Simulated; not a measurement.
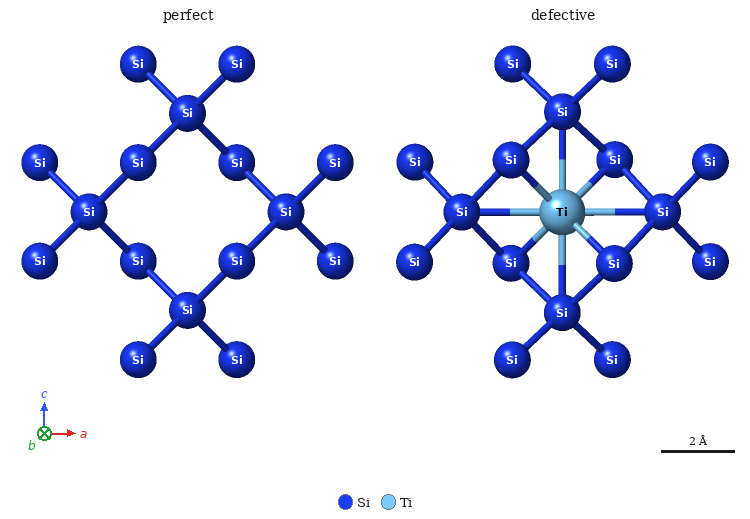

Left: perfect Si. Right: the same region with one point defect, after relaxing the atoms in a supercell of 64 sites. Style: ball-and-stick. Shown: the atoms within 4.6 Å of one point, in a slice 3.4 Å thick across the line of sight, along the b axis.

These are results of DFT, PBEsol, PAW, plane waves, not measurements. (plane-wave cutoff 420 eV; k-point mesh 1 × 1 × 1; mesh shifted by (0.25, 0.25, 0.25); collinear spin) Fermi-Dirac smearing of 0.01 eV. A uniform background neutralises the charged cell. The axes drawn are those of the host's conventional cell.

**What kind of defect was made?**

An extra titanium atom is put between the host's atoms (an interstitial).

The charge state of the cell is +4.

**How does the lattice respond?**

The Ti atom starts at a place that has, in the undisturbed host, about 10 Si at 2.35 to 2.72 Å around it and ends with 10 Si at 2.46 to 2.77 Å. Of the host's atoms, a silicon atom moves furthest from its site, by 0.15 Å. The cell ends without a net magnetic moment.

Limits of the set-up: the cell is charged, on a uniform background, and energies carry no finite-size correction.

Time and hardware: the PBEsol relaxation behind this (65 atoms in its input) took 5.3 s (wall time) on one NVIDIA GB200 GPU, with 8 threads of Arm Neoverse V2. Command: `dft run in.yaml --threads 8 --pin off --max-ram 118750MiB --runs-dir r --events-out ev --progress --plain --backend cuda --devices 0, --max-vram 170GiB`. The machine was shared, so the time is rough. The program was a development build.
